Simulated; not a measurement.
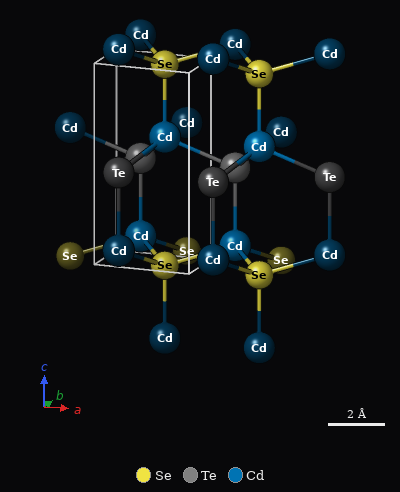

**Figure 1.** The input geometry (ball-and-stick view of the cell of the calculation, repeated 2 × 1 × 1, seen slightly off an axis; neighbours outside the cell are drawn fainter). Near neighbours in the crystal (not all of them lie inside the picture): Se has 4 Cd at 2.66 to 2.71 Å; Te has 4 Cd at 2.80 to 2.84 Å; Cd has 1 Se at 2.66 Å and 3 Te at 2.80 Å; Cd has 3 Se at 2.71 Å and 1 Te at 2.84 Å.

## Cd2TeSe: band-structure calculation

System: Cd2TeSe (P3m1, 4 atoms in the cell).
Method: DFT, PBE, plane waves, PAW, no spin polarisation.

The structure was built on a prototype by a generator; it need not be a known phase. The geometry comes from this level: r2SCAN.

The program's output:
```
scf.n_extra_bands = 5 over 36 filled bands (N_el = 72.0): the run solves 41 bands
Engine: dft, aarch64-unknown-linux-gnu
Pseudopotentials: kind: paw
Pseudopotential: Se, paw, valence charge 16, recommended cutoff 420 eV (normal), Se.paw
Pseudopotential: Te, paw, valence charge 16, recommended cutoff 420 eV (normal), Te.paw
Pseudopotential: Cd, paw, valence charge 20, recommended cutoff 420 eV (normal), Cd.paw
Functional definition: PBE
  parameter kappa = 0.804
  parameter beta = 0.06672455060314922
  exchange = pbe_x(kappa = kappa, mu = beta*pi^2/3)
  correlation = pbe_c(beta = beta)
Crystal: 4 atoms, lattice volume = 128.110 Å³
Basis set: ecut = 420 eV, 2539 PW (Γ), exchange–correlation on 64×64×100 points (8 copies of the dense FFT grid, shifted against one another)
Bands: 41, of which v1, the nominal top of the filled ones, is band 36 counted from 1 (35 counted from 0)
Symmetry: 6 space group operations
Space group: P3m1 (ITA 156), of the structure as read, at distance tolerance 5.0e-5 Å
k-points: 24 of 144 (time reversal used)
Non-local potential: Se, projectors of the file, l = 0: 2, l = 1: 2, l = 2: 3, l = 3: 1
Non-local potential: Te, projectors of the file, l = 0: 2, l = 1: 2, l = 2: 2, l = 3: 2
Non-local potential: Cd, projectors of the file, l = 0: 3, l = 1: 2, l = 2: 2, l = 3: 1
PAW form: soft (Blöchl's): semilocal exchange-correlation on the pseudo side does not see the compensation charge
PAW one-centre angular grid: Se, 590 points (default); XC on 64 Gauss nodes
PAW one-centre angular grid: Te, 590 points (default); XC on 64 Gauss nodes
PAW one-centre angular grid: Cd, 590 points (default); XC on 64 Gauss nodes
Initial density: superposition of atomic densities (neutral atoms: chi_scale 0, normalization atom), corrected by the library's trained network
Initial wavefunctions: pseudopotential atomic-orbital guess
Functional: x = pbe(κ = 0.804, μ = 0.2195149727645171), c = pbe(β = 0.06672455060314922)
SCF iter   1: F=—  HF=-28960.037054 eV  |F-HF|=—  |Δ(HF+E_count)|=         —  Δρ=1.17e-3  dr2=3.83e-3  ethr=1.77e-3  ⟨swp⟩=7.2  Hψ=3688  notcnv=0
preconditioner: auto → Resta (q_TF=auto, 2.478 Å⁻¹)  ε∞=4.4  [insulator: Δε(μ)=0.200 eV  Ē_g=10.599 eV  σ=0.020 eV  W_gap=0.99  n_scr=34 (ndim 8)  ℏωp=19.7 eV  f_vac=0.201  D(μ)=0.01/eV (n_scr^D=0)  ε∞_Penn≈4.4]
SCF iter   2: F=—  HF=-28960.037278 eV  |F-HF|=—  |Δ(HF+E_count)|=   2.25e-4  Δρ=6.47e-4  dr2=1.09e-3  ethr=5.32e-6  ⟨swp⟩=2.5  Hψ=1714  notcnv=0  defer=23
SCF iter   3: F=—  HF=-28960.037255 eV  |F-HF|=—  |Δ(HF+E_count)|=   2.35e-5  Δρ=2.55e-4  dr2=8.44e-5  ethr=1.51e-6  ⟨swp⟩=2.0  Hψ=1473  notcnv=0  defer=23
SCF iter   4: F=—  HF=-28960.037290 eV  |F-HF|=—  |Δ(HF+E_count)|=   3.49e-5  Δρ=9.78e-5  dr2=2.06e-5  ethr=1.17e-7  ⟨swp⟩=2.0  Hψ=1562  notcnv=0  defer=23
SCF iter   5: F=—  HF=-28960.037313 eV  |F-HF|=—  |Δ(HF+E_count)|=   2.34e-5  Δρ=3.31e-5  dr2=2.63e-6  ethr=2.86e-8  ⟨swp⟩=2.0  Hψ=1377  notcnv=0  defer=23
SCF iter   6: F=—  HF=-28960.037317 eV  |F-HF|=—  |Δ(HF+E_count)|=   3.80e-6  Δρ=1.03e-5  dr2=1.94e-7  ethr=3.65e-9  ⟨swp⟩=2.0  Hψ=1393  notcnv=0  defer=23
SCF iter   7: F=-28960.037317 eV  HF=-28960.037317 eV  |F-HF|=1.53e-8  |Δ(HF+E_count)|=   4.14e-7  Δρ=3.92e-6  dr2=2.76e-8  ethr=1.39e-10  ⟨swp⟩=13.1  Hψ=7015  notcnv=0
SCF 1 converged in 7 iterations: F = -28960.037317 eV  dr2 = 2.76e-8
  greatest PAW one-centre occupation: 1.000 electrons in one spin orbital (limit 2), on the Cd atom at site 2 (counted from 0), in its partial waves of l = 0
NSCF: frozen V_eff on 93 k-points
SCF converged after 7 iterations
Free energy (F): -28960.037317 eV
Harris-Foulkes:  -28960.037317 eV  (|F-HF|=1.53e-8)
Internal energy: -28960.037290 eV  (E = F + TS)
E sigma→0 (E₀):  -28960.037304 eV
Entropy (-TS):   -0.000027 eV (-0.007 meV/atom)
Fermi energy:    7.369146 eV
--- Per-component energies (eV) ---
  E_band       = -1706.270370
  E_kinetic    = 1308.363626
  E_local      = -12010.168196  (includes V_loc(G=0)·N_el)
  E_nonlocal   = -838.797234
  E_hartree    = 5860.884343
  E_xc         = -581.545993
  E_vxc        = -644.983728  (∫ρ·V_xc dr)
  E_paw        = -14740.901724  (= ΣΔE_a)
  E_vpaw       = -1242.448600  (= ΣTr[D̂ρ^β])
  E_aug_tail   = -0.000769  (compensation charges beyond the density's cutoff)
  E_ewald      = -7957.871344
  E_smearing   = -0.000027  (= −TS)
  E_closure    = -0.000000  (closes the sum)
  Σ components = -28960.037317   (vs F -28960.037317, Δ=0.00e0)
--- Forces (eV/Å), atoms counted from 1 ---
  atom   1  Se     0.00000000     0.00000000     0.01046654
  atom   2  Te     0.00000000    -0.00000000    -0.01679352
  atom   3  Cd     0.00000000     0.00000000    -0.01193880
  atom   4  Cd     0.00000000    -0.00000000     0.01828268
  max |Σ_I F_I| component: 1.69e-5 eV/Å
--- Stress (GPa, compression-positive) ---
        1.170344       0.000000       0.000000
        0.000000       1.170344      -0.000000
        0.000000      -0.000000       1.191000
  P = ⅓ Tr σ = 1.1772 GPa (11.772 kbar)
--- Band table (eV; the first three rows and the last of 24) ---
  k-point 0: bands = ["-94.8625", "-94.7304", "-55.9402", "-55.9241", "-55.9241", "-55.7999", "-55.7999", "-55.7849", "-39.8279", "-39.8279", "-39.8171", "-39.8171", "-39.8166", "-28.6545", "-28.6460", "-28.6460", "-28.6282", "-28.6282", "-5.3761", "-3.6187", "-1.0147", "-1.0147", "-0.9787", "-0.8656", "-0.8656", "-0.7619", "-0.7619", "-0.6345", "-0.6345", "-0.4041", "2.8134", "6.1200", "6.1200", "6.9290", "7.2568", "7.2568", "7.4665", "9.2085", "12.2290", "12.2290", "12.5033"]
  k-point 1: bands = ["-94.8625", "-94.7304", "-55.9402", "-55.9240", "-55.9240", "-55.7999", "-55.7999", "-55.7849", "-39.8279", "-39.8279", "-39.8171", "-39.8171", "-39.8166", "-28.6545", "-28.6460", "-28.6460", "-28.6282", "-28.6282", "-5.3673", "-3.6238", "-1.0134", "-1.0134", "-0.9430", "-0.8713", "-0.8713", "-0.7570", "-0.7570", "-0.6353", "-0.6353", "-0.5535", "3.2798", "5.7560", "6.1730", "6.1730", "7.1836", "7.1836", "8.3606", "9.4430", "12.0926", "12.3265", "12.3265"]
  k-point 2: bands = ["-94.8625", "-94.7304", "-55.9402", "-55.9240", "-55.9240", "-55.7999", "-55.7999", "-55.7849", "-39.8279", "-39.8279", "-39.8171", "-39.8171", "-39.8166", "-28.6545", "-28.6459", "-28.6459", "-28.6282", "-28.6282", "-5.3584", "-3.6290", "-1.0120", "-1.0120", "-0.8770", "-0.8770", "-0.8525", "-0.7523", "-0.7523", "-0.7450", "-0.6363", "-0.6363", "4.3518", "4.4265", "6.2344", "6.2344", "7.1022", "7.1022", "8.7474", "9.7239", "12.0447", "12.5842", "12.5842"]
  k-point 23: bands = ["-94.8625", "-94.7304", "-55.9402", "-55.9241", "-55.9241", "-55.8000", "-55.8000", "-55.7849", "-39.8279", "-39.8279", "-39.8171", "-39.8171", "-39.8165", "-28.6541", "-28.6462", "-28.6460", "-28.6278", "-28.6278", "-5.1453", "-3.3070", "-0.9106", "-0.9067", "-0.8520", "-0.7993", "-0.7677", "-0.7480", "-0.6668", "-0.6563", "-0.3805", "-0.1412", "2.9211", "3.0931", "4.5104", "4.9312", "5.7806", "6.1487", "10.1710", "10.4251", "12.0652", "12.3591", "12.8619"]
```

File rho_z.tsv:
```
# z_ang	rho[e/angstrom^3]
# format = dft-planar-average/11
# lattice	4.488965447	-0.000000000	0.000000000
# lattice	-2.244482724	3.887558114	0.000000000
# lattice	0.000000000	0.000000000	7.341088781
# sites	4
# site	34	2.244482724	1.295852705	0.021906083
# site	52	0.000000000	2.591705409	3.646540013
# site	48	2.244482724	1.295852705	4.705545457
# site	48	0.000000000	2.591705409	0.802369424
0.000000	1.246265e0
0.146822	1.244834e0
0.293644	1.123099e0
0.440465	1.111230e0
0.587287	1.226260e0
0.734109	1.321154e0
0.880931	1.266823e0
1.027752	1.044132e0
1.174574	7.361150e-1
1.321396	4.502151e-1
1.468218	2.497862e-1
1.615040	1.391467e-1
1.761861	8.788672e-2
1.908683	6.633492e-2
2.055505	5.933573e-2
2.202327	6.121525e-2
2.349148	6.995195e-2
2.495970	8.540517e-2
2.642792	1.083332e-1
2.789614	1.400150e-1
2.936436	1.942522e-1
3.083257	3.035138e-1
3.230079	4.805737e-1
3.376901	6.889669e-1
3.523723	8.578763e-1
3.670544	9.247180e-1
3.817366	8.775156e-1
3.964188	7.750338e-1
4.111010	7.219998e-1
4.257831	8.008192e-1
4.404653	1.000016e0
4.551475	1.204681e0
4.698297	1.278402e0
4.845119	1.162487e0
4.991940	9.007447e-1
5.138762	5.976769e-1
5.285584	3.476752e-1
5.432406	1.898629e-1
5.579227	1.104824e-1
5.726049	7.646095e-2
5.872871	6.425926e-2
6.019693	6.415341e-2
6.166515	7.285848e-2
6.313336	9.000545e-2
6.460158	1.160970e-1
6.606980	1.543319e-1
6.753802	2.237190e-1
6.900623	3.652428e-1
7.047445	6.300790e-1
7.194267	9.887701e-1
```

File v_z.tsv:
```
# z_ang	v_es[eV]	v_tot[eV]
# format = dft-planar-average/11
# xc	pbe
# density_cutoff_ev	1680
# datasets	Se=:simpson_from_first_knot:soft	Te=:simpson_from_first_knot:soft	Cd=:simpson_from_first_knot:soft
# lattice	4.488965447	-0.000000000	0.000000000
# lattice	-2.244482724	3.887558114	0.000000000
# lattice	0.000000000	0.000000000	7.341088781
# sites	4
# site	34	2.244482724	1.295852705	0.021906083
# site	52	0.000000000	2.591705409	3.646540013
# site	48	2.244482724	1.295852705	4.705545457
# site	48	0.000000000	2.591705409	0.802369424
0.000000	4.116347e0	-6.413264e0
0.146822	3.152636e0	-7.862729e0
0.293644	2.368712e0	-8.951976e0
0.440465	1.849246e0	-9.605483e0
0.587287	1.720161e0	-9.708376e0
0.734109	2.167233e0	-9.061940e0
0.880931	3.168400e0	-7.625014e0
1.027752	4.322414e0	-5.815253e0
1.174574	5.363073e0	-3.962180e0
1.321396	6.389620e0	-2.044072e0
1.468218	7.472353e0	-3.983724e-2
1.615040	8.594895e0	1.950354e0
1.761861	9.619675e0	3.687189e0
1.908683	1.034400e1	4.803849e0
2.055505	1.073403e1	5.248459e0
2.202327	1.088278e1	5.294123e0
2.349148	1.078790e1	4.990919e0
2.495970	1.041055e1	4.311602e0
2.642792	9.593006e0	3.022606e0
2.789614	8.439406e0	1.303264e0
2.936436	7.488846e0	-2.577804e-1
3.083257	7.149257e0	-1.260433e0
3.230079	7.454816e0	-1.606972e0
3.376901	8.101416e0	-1.518128e0
3.523723	8.566897e0	-1.497806e0
3.670544	8.286780e0	-2.144935e0
3.817366	7.010554e0	-3.748982e0
3.964188	5.138109e0	-5.890131e0
4.111010	3.374262e0	-7.819285e0
4.257831	2.260282e0	-8.981366e0
4.404653	2.020285e0	-9.189732e0
4.551475	2.543590e0	-8.527382e0
4.698297	3.406637e0	-7.348787e0
4.845119	4.225352e0	-6.017398e0
4.991940	5.037729e0	-4.520474e0
5.138762	5.927426e0	-2.820168e0
5.285584	6.898271e0	-9.791740e-1
5.432406	7.960594e0	9.646278e-1
5.579227	9.038076e0	2.833193e0
5.726049	9.939562e0	4.298508e0
5.872871	1.049450e1	4.940718e0
6.019693	1.075038e1	5.074279e0
6.166515	1.075293e1	4.996801e0
6.313336	1.045490e1	4.367017e0
6.460158	9.704160e0	3.072090e0
6.606980	8.580500e0	1.328297e0
6.753802	7.509171e0	-3.777291e-1
6.900623	6.677837e0	-1.877046e0
7.047445	5.956720e0	-3.286392e0
7.194267	5.110492e0	-4.809501e0
```

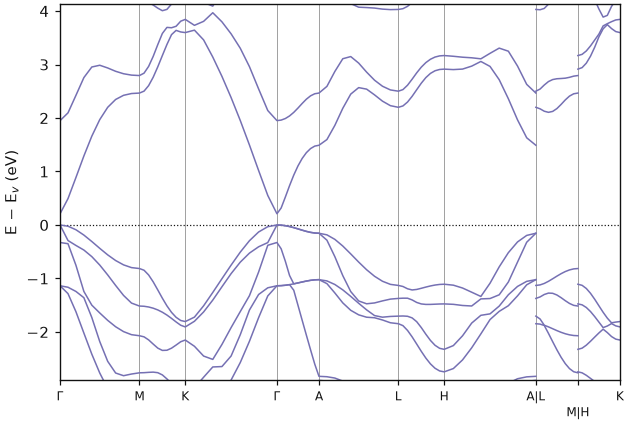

**Figure 2.** Band structure along Γ–M–K–Γ–A–L–H–A|L–M|H–K, with energies from the valence-band top. There is a gap of 0.21 eV on this path, direct, at Γ.

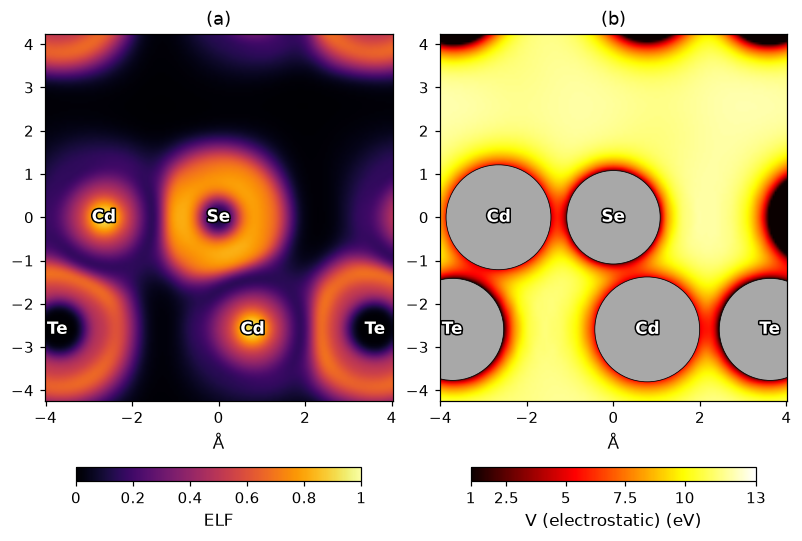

**Figure 3.** (a) ELF; (b) electrostatic potential (local pseudopotential plus Hartree) felt by an electron on the (110) plane of the conventional cell. Grey discs, where drawn, cover atomic cores. The section cuts through Se, Te and Cd sites. Cd–Se (2.66 Å): the ELF is about 0.40 at the midpoint. Cd–Te (2.80 Å): the ELF is about 0.50 at the midpoint. Cd–Se (2.71 Å): the ELF peaks at about 0.80 in the valence shell of Se, 0.8 Å from its nucleus, and drops to about 0.15 between the two atoms. Cd–Te (2.84 Å): the ELF peaks at about 0.65 in the valence shell of Te, 1.2 Å from its nucleus, and drops to about 0.15 between the two atoms. The strong features right at Cd lie inside the PAW spheres (semicore, d or f shells) and say nothing about bonding. Outside the cores the potential energy rises away from the atoms and is highest about 2.6 Å from the nearest atoms; outside the discs it spans about 10 eV, and its zero is arbitrary. The plotted fields are those of the smooth pseudo-waves, so they aren't physical inside the PAW spheres.

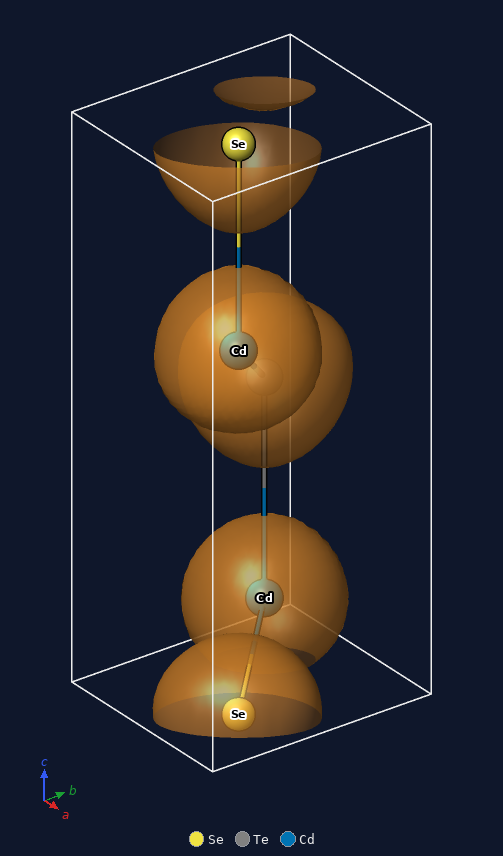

**Figure 4.** Isosurface of the valence pseudo-density at 0.5 e/Å³ (orange), seen slightly off an axis. Sticks mark near contacts. The outline is the cell set on symmetry axes. At this value the density breaks into separate islands; it holds about 80 % of the electrons treated as valence (semicore included). It is pinched off along the Cd–Se (2.66 Å), Cd–Te (2.80 Å), Cd–Se (2.71 Å) and Cd–Te (2.84 Å) contacts. On the grid the lowest density along these lines, outside the cores, is 0.37 e/Å³ (Cd–Se, 2.66 Å), 0.34 e/Å³ (Cd–Te, 2.80 Å), 0.33 e/Å³ (Cd–Se, 2.71 Å) and 0.32 e/Å³ (Cd–Te, 2.84 Å).

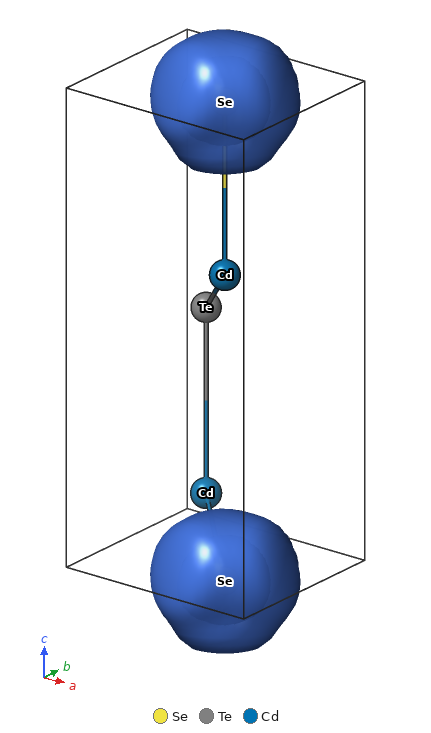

**Figure 5.** Isosurface of the electron localisation function at 0.75 (blue), seen slightly off an axis. Only the valence region is drawn (cores and ρ < 0.01 e/Å³ removed). Sticks mark near contacts. The outline is the cell set on symmetry axes. Along the contacts the grid gives the following. Cd–Se (2.66 Å): the ELF is about 0.40 at the midpoint. Cd–Te (2.80 Å): the ELF is about 0.50 at the midpoint.

This output came from the following input.

Input:
```yaml
crystal:
  lattice:
    - [4.4889654473, 0.0, 0.0]
    - [-2.2444827236, 3.8875581141, 0.0]
    - [0.0, 0.0, 7.3410887809]
  atoms:
    - { symbol: Se, position: [0.6666666667, 0.3333333333, 0.0029840373] }
    - { symbol: Te, position: [0.3333333333, 0.6666666667, 0.4967301339] }
    - { symbol: Cd, position: [0.6666666667, 0.3333333333, 0.6409874063] }
    - { symbol: Cd, position: [0.3333333333, 0.6666666667, 0.1092984226] }
kpoints:
  mp_grid: { grid: [6, 6, 4] }
  band_path:
    path:
      - [[0.0, 0.0, 0.0], [0.5, 2.740296418991e-17, 8.802607430425e-35], [0.3333333333333, 0.3333333333333, -1.016437553857e-34], [0.0, 0.0, 0.0], [-2.397107615701e-51, 2.877565057993e-51, 0.5], [0.5, 2.740296418991e-17, 0.5], [0.3333333333333, 0.3333333333333, 0.5], [-2.397107615701e-51, 2.877565057993e-51, 0.5]]
      - [[0.5, 2.740296418991e-17, 0.5], [0.5, 2.740296418991e-17, 8.802607430425e-35]]
      - [[0.3333333333333, 0.3333333333333, 0.5], [0.3333333333333, 0.3333333333333, -1.016437553857e-34]]
    npoints: 10
hamiltonian:
  xc: pbe
scf:
  occupations: { method: fermi_dirac, width: 0.02 }
  n_extra_bands: 5
output:
  forces: true
  stress: true
  eigenvalues: true
  write_density: true
  write_potential: true
  elf: true
  volumetric_format: npy
```

Launched with:
```bash
dft run input.yaml --threads 2 --pin off --max-ram 2211MiB --backend cpu --events-out ev --progress --plain --runs-dir out
```

Key numbers:

- outcome: converged
- space group (tolerance 0.01 Å): P3m1 (156)
- electrons treated: 72
- free energy: −28960.0373 eV
- Fermi energy: 7.369 eV
- band gap: 0.21 eV
- pressure: 1.18 GPa
- largest force (length of the vector): 0.018 eV/Å
- hardware: 2 threads of Arm Neoverse V1, 24 GiB of memory available, shared host
- wall time: 20 s (CPU time 39 s)
- peak memory: 0.57 GiB

Remarks:

Spin-orbit coupling is left out, which matters for Te.
